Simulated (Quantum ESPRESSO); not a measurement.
**Single-point calculation of GaAs (part 2 of 2)**

The same run, continued: GaAs (Fm-3m, 2 atoms in the cell); Kohn-Sham DFT of a periodic cell, PBE, SSSP 1.3 efficiency PBE, no spin polarisation (Quantum ESPRESSO 7.5); cutoff 952.4 eV, 9×9×9 k-mesh, fermi-dirac of 0.05 eV. The structure was built on a prototype by a generator; it need not be a known phase. The volume is scaled by 0.98.

Geometry of the input (Å; fractional positions):
```
0.0000  2.6778  2.6778
2.6778  0.0000  2.6778
2.6778  2.6778  0.0000
Ga 0.0000  0.0000  0.0000
As 0.5000  0.5000  0.5000
```

**Output, continued**
```
     total energy              =    -296.13022150 Ry
     estimated scf accuracy    <          5.7E-10 Ry

     iteration # 15     ecut=    70.00 Ry     beta= 0.50
     Davidson diagonalization with overlap
     ethr =  3.19E-12,  avg # of iterations =  5.4

     total energy              =    -296.13022150 Ry
     estimated scf accuracy    <          1.8E-09 Ry

     iteration # 16     ecut=    70.00 Ry     beta= 0.50
     Davidson diagonalization with overlap
     ethr =  3.19E-12,  avg # of iterations =  1.0

     total energy              =    -296.13022150 Ry
     estimated scf accuracy    <          1.5E-09 Ry

     iteration # 17     ecut=    70.00 Ry     beta= 0.50
     Davidson diagonalization with overlap
     ethr =  3.19E-12,  avg # of iterations =  1.6

     End of self-consistent calculation

          k = 0.0000 0.0000 0.0000 (  2637 PWs)   bands (ev):

    -6.0744  -6.0744  -6.0546  -6.0546  -6.0546  -4.5356   8.7474   8.7536
     8.7536   8.7536  16.0426  16.0426  16.4931  16.4931  16.4931

          k = 0.0786 0.0786-0.0786 (  2604 PWs)   bands (ev):

    -6.0773  -6.0773  -6.0550  -6.0514  -6.0514  -4.3685   6.6912   8.7407
     8.7407  10.4054  15.2835  15.2835  15.2889  16.5112  16.5213

          k = 0.1571 0.1571-0.1571 (  2584 PWs)   bands (ev):

    -6.0862  -6.0862  -6.0568  -6.0420  -6.0420  -3.8790   4.5665   8.7427
     8.7427  11.2533  13.7334  13.7334  14.3821  16.8977  17.6105

          k = 0.2357 0.2357-0.2357 (  2551 PWs)   bands (ev):

    -6.0970  -6.0970  -6.0596  -6.0305  -6.0305  -3.1255   2.6344   8.8176
     8.8176  11.4177  12.4886  12.4886  13.5971  18.4103  19.3151

          k = 0.3143 0.3143-0.3143 (  2563 PWs)   bands (ev):

    -6.1042  -6.1042  -6.0619  -6.0229  -6.0229  -2.3561   1.2523   8.9295
     8.9295  11.4056  11.7624  11.7624  13.1336  20.4734  21.4857

          k = 0.1571 0.0000-0.0000 (  2589 PWs)   bands (ev):

    -6.0860  -6.0721  -6.0573  -6.0496  -6.0496  -4.3102   6.7667   8.3086
     8.3086  11.0937  13.7674  15.0488  16.1456  16.1456  17.5615

          k = 0.2357 0.0786-0.0786 (  2584 PWs)   bands (ev):

    -6.1010  -6.0747  -6.0588  -6.0440  -6.0411  -3.9220   5.2128   7.9988
     8.2989  11.4278  12.8894  14.7541  15.4826  16.0979  18.3174

          k = 0.3143 0.1571-0.1571 (  2559 PWs)   bands (ev):

    -6.1147  -6.0844  -6.0587  -6.0372  -6.0294  -3.2457   3.3283   7.9156
     8.2791  10.6058  12.9421  14.1840  15.0100  16.2318  19.7009

          k = 0.3928 0.2357-0.2357 (  2548 PWs)   bands (ev):

    -6.1217  -6.0949  -6.0587  -6.0302  -6.0217  -2.4363   1.7555   7.9351
     8.1000  10.2854  12.8385  13.0726  14.7911  17.8938  21.6634

          k =-0.2357-0.3928 0.3928 (  2551 PWs)   bands (ev):

    -6.1193  -6.1013  -6.0584  -6.0267  -6.0217  -2.0931   1.2104   7.4809
     8.5235  10.6001  12.3102  12.6540  14.8885  19.8200  21.1749

          k =-0.1571-0.3143 0.3143 (  2552 PWs)   bands (ev):

    -6.1083  -6.1008  -6.0573  -6.0292  -6.0290  -2.7035   2.1966   7.2152
     9.0296  11.3675  12.0386  12.4796  15.3174  18.3308  19.0317

          k =-0.0786-0.2357 0.2357 (  2579 PWs)   bands (ev):

    -6.0942  -6.0932  -6.0561  -6.0399  -6.0362  -3.5033   3.8757   7.2822
     9.2826  12.2125  12.5058  12.5078  15.4741  17.3114  17.4110

          k =-0.0000-0.1571 0.1571 (  2593 PWs)   bands (ev):

    -6.0853  -6.0806  -6.0557  -6.0484  -6.0447  -4.0911   5.5778   7.8243
     9.1309  11.4347  13.7223  13.9513  15.2590  16.5222  17.2642

          k = 0.3143 0.0000-0.0000 (  2573 PWs)   bands (ev):

    -6.1310  -6.0662  -6.0643  -6.0364  -6.0364  -3.6326   5.2744   7.4155
     7.4155   9.7921  13.7391  14.4673  16.7932  16.7932  19.9510

          k = 0.3928 0.0786-0.0786 (  2560 PWs)   bands (ev):

    -6.1567  -6.0685  -6.0657  -6.0302  -6.0264  -3.0496   4.0778   7.1027
     7.1193   8.6942  13.7169  15.4822  16.2615  17.0077  21.1409

          k = 0.4714 0.1571-0.1571 (  2558 PWs)   bands (ev):

    -6.1674  -6.0778  -6.0619  -6.0288  -6.0185  -2.2867   2.5961   6.3178
     7.1565   8.7413  14.4543  15.0997  15.8567  17.1519  22.6685

          k =-0.1571-0.4714 0.4714 (  2558 PWs)   bands (ev):

    -6.1609  -6.0881  -6.0545  -6.0319  -6.0182  -1.7425   1.6913   5.6209
     7.5314   9.2398  14.0298  14.5466  17.3038  17.3765  20.9656

          k =-0.0786-0.3928 0.3928 (  2559 PWs)   bands (ev):

    -6.1409  -6.0954  -6.0486  -6.0366  -6.0247  -2.0720   2.0664   5.3803
     8.2004  10.0204  13.1193  14.1829  17.0121  19.1358  19.3380

          k =-0.0000-0.3143 0.3143 (  2561 PWs)   bands (ev):

    -6.1148  -6.0974  -6.0514  -6.0361  -6.0335  -2.8447   3.0644   5.8815
     8.9850  11.1116  12.4338  13.4750  16.0181  17.9647  18.7927

          k = 0.4714 0.0000-0.0000 (  2562 PWs)   bands (ev):

    -6.1978  -6.0722  -6.0595  -6.0202  -6.0202  -2.5764   4.1872   6.6258
     6.6258   6.9308  12.8084  17.6194  17.8174  17.8174  21.1565

          k = 0.5500 0.0786-0.0786 (  2552 PWs)   bands (ev):

    -6.2174  -6.0720  -6.0619  -6.0166  -6.0137  -1.9351   3.4183   5.2052
     6.4913   7.3153  13.0595  17.3077  17.6120  19.0861  22.9447

          k =-0.0786-0.5500 0.5500 (  2557 PWs)   bands (ev):

    -6.2100  -6.0716  -6.0645  -6.0215  -6.0129  -1.4154   2.6509   4.1509
     6.7296   8.0861  14.3524  16.0321  17.1437  19.2083  22.2009

          k =-0.0000-0.4714 0.4714 (  2556 PWs)   bands (ev):

    -6.1804  -6.0841  -6.0523  -6.0324  -6.0180  -1.4850   2.2246   4.1770
     7.3237   8.9462  14.5990  15.4037  17.4353  18.0664  20.3758

          k = 0.6285 0.0000-0.0000 (  2550 PWs)   bands (ev):

    -6.2467  -6.0775  -6.0552  -6.0090  -6.0090  -1.5132   3.3069   5.2820
     6.1873   6.1873  12.3361  18.7771  18.7771  20.3616  22.2414

          k =-0.0000-0.6285 0.6285 (  2552 PWs)   bands (ev):

    -6.2434  -6.0746  -6.0591  -6.0110  -6.0086  -1.2860   3.2406   4.0905
     6.2684   7.0016  12.8312  17.9034  18.4684  20.3999  23.8177

          k = 0.3143 0.1571-0.0000 (  2576 PWs)   bands (ev):

    -6.1213  -6.0773  -6.0598  -6.0366  -6.0348  -3.4334   4.2579   6.8821
     8.4643  10.4194  13.6373  14.6099  14.6306  17.0734  19.1866

          k = 0.3928 0.2357-0.0786 (  2569 PWs)   bands (ev):

    -6.1371  -6.0860  -6.0570  -6.0333  -6.0262  -2.6973   2.8729   6.3298
     7.9224  10.3539  12.9217  14.6942  15.5751  17.3260  20.1243

          k =-0.2357-0.3928 0.5500 (  2568 PWs)   bands (ev):

    -6.1451  -6.0930  -6.0534  -6.0337  -6.0198  -1.9714   1.7001   6.3094
     7.2403  10.7036  12.1180  14.8947  16.5402  17.8797  20.2946

          k = 0.4714 0.1571-0.0000 (  2557 PWs)   bands (ev):

    -6.1821  -6.0701  -6.0661  -6.0241  -6.0204  -2.4178   3.4195   6.0678
     6.3935   8.7197  13.8003  15.1259  17.2171  18.0767  22.3499

          k =-0.1571-0.4714 0.6285 (  2557 PWs)   bands (ev):

    -6.1894  -6.0778  -6.0597  -6.0286  -6.0143  -1.7273   2.5313   5.2271
     5.8726   9.5395  13.9933  14.9193  17.6112  18.5341  20.8557

          k =-0.0786-0.3928 0.5500 (  2571 PWs)   bands (ev):

    -6.1798  -6.0856  -6.0491  -6.0383  -6.0145  -1.4815   2.1180   4.7224
     6.1671  10.3404  13.0185  16.3147  17.3170  18.2155  19.5329

          k =-0.0000-0.3143 0.4714 (  2554 PWs)   bands (ev):

    -6.1599  -6.0885  -6.0499  -6.0373  -6.0205  -1.9845   2.4520   5.0376
     6.9222  10.8977  12.3372  16.0338  16.0842  18.8694  20.0822

          k =-0.0786-0.5500 0.7071 (  2552 PWs)   bands (ev):

    -6.2283  -6.0703  -6.0642  -6.0176  -6.0090  -1.4331   3.2225   4.2947
     5.6204   8.1490  13.3582  16.2543  19.0362  19.6076  22.2165

          k =-0.0000-0.4714 0.6285 (  2565 PWs)   bands (ev):

    -6.2128  -6.0738  -6.0610  -6.0272  -6.0091  -1.2322   2.9640   3.7107
     5.5479   9.2926  14.5093  14.9330  18.5642  18.8186  21.1463

          k =-0.0786-0.3928 0.7071 (  2562 PWs)   bands (ev):

    -6.1997  -6.0805  -6.0511  -6.0387  -6.0091  -1.2769   2.7229   4.5787
     4.6055  10.8245  13.0051  15.7334  17.3447  19.8030  19.9525

     the Fermi energy is     8.7033 ev

!    total energy              =    -296.13022150 Ry
     estimated scf accuracy    <          2.5E-10 Ry
     smearing contrib. (-TS)   =      -0.00082161 Ry
     internal energy E=F+TS    =    -296.12939988 Ry

     The total energy is F=E-TS. E is the sum of the following terms:
     one-electron contribution =    -104.50568060 Ry
     hartree contribution      =      68.86517402 Ry
     xc contribution           =     -47.38038080 Ry
     ewald contribution        =    -101.88409897 Ry
     one-center paw contrib.   =    -111.22441353 Ry

     convergence has been achieved in  17 iterations

     Forces acting on atoms (cartesian axes, Ry/au):

     atom    1 type  1   force =     0.00000000    0.00000000    0.00000000
     atom    2 type  2   force =    -0.00000000    0.00000000    0.00000000

     Total force =     0.000000     Total SCF correction =     0.000000

     Computing stress (Cartesian axis) and pressure

          total   stress  (Ry/bohr**3)                   (kbar)     P=       14.69
   0.00009988   0.00000000   0.00000000           14.69        0.00        0.00
   0.00000000   0.00009988   0.00000000            0.00       14.69        0.00
   0.00000000   0.00000000   0.00009988            0.00        0.00       14.69

=------------------------------------------------------------------------------=
   JOB DONE.
=------------------------------------------------------------------------------=
```

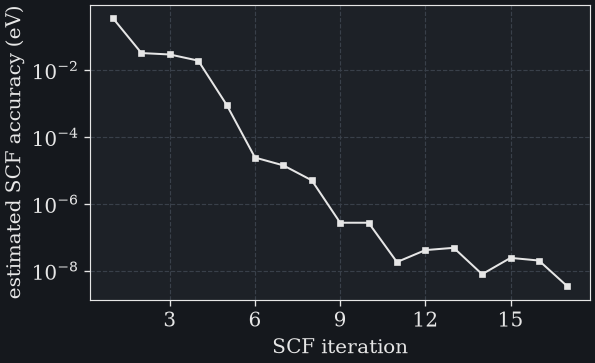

Fig. 1: Convergence of the self-consistent field: estimated SCF accuracy against the iteration. The field takes 17 iterations in all.

The PBE single point behind this (2 atoms in its input) took 58 s on one thread of Arm Neoverse V1. The command was `OMP_NUM_THREADS=1 pw.x -in pw.in > pw.out`. The host was shared, so the time is rough.
